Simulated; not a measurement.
System: zincblende ZnSe, space group F-43m (No. 216), 2 atoms in the primitive cell, relaxed with r2SCAN, then under +3 % hydrostatic strain; cubic a = 5.835 Å. Run without spin-orbit coupling: r2SCAN, built-in PAW set, 8×8×8 k mesh, 500 eV cutoff, fixed occupations. Run with it: r2SCAN, built-in PAW set, 8×8×8 k mesh, 500 eV cutoff, Fermi-Dirac smearing of 0.02 eV. Neither carries moments.

Without spin-orbit coupling the direct gap is 1.50 eV at Γ.

Q: What does spin-orbit coupling change near the gap?

A: The threefold valence top at Γ (six states with spin) splits into a fourfold level on top and a twofold one 0.37 eV below it, the split-off level. The vertical gap goes from 1.50 to 1.38 eV at Γ. A third of the splitting is 0.12 eV, which accounts for the change at Γ: the fourfold level rises by about that much. The smallest gap over all k points computed narrows from 1.50 eV (valence top at Γ, conduction bottom at Γ) to 1.38 eV.

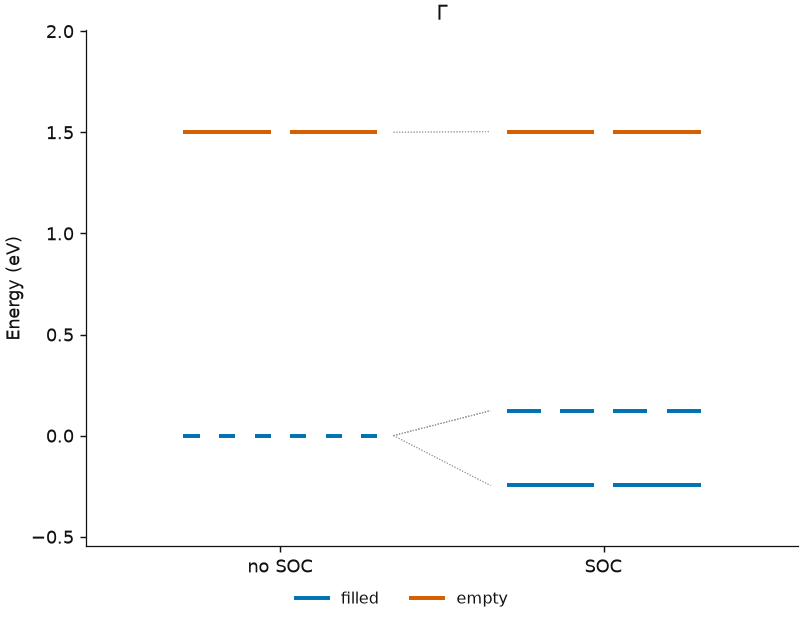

Levels at Γ, each bar one state with spin counted. Zero is the valence top without spin-orbit coupling, and the two sets are aligned on the mean of the six top valence states at Γ.

The PAW data sets were made with another functional. LDA, GGA and most meta-GGA functionals understate gaps.

Timing: of two timed runs behind this (inputs of 2 atoms), the shorter took 3.1 s of wall time and the longer 8.8 s, on 2 threads of AMD EPYC 7R13 (Zen 3), plus one NVIDIA H100 GPU for one of the runs. Among them: r2SCAN single point, 3.1 s on 2 threads. The hosts were shared, so the times are rough. The program was a development build.
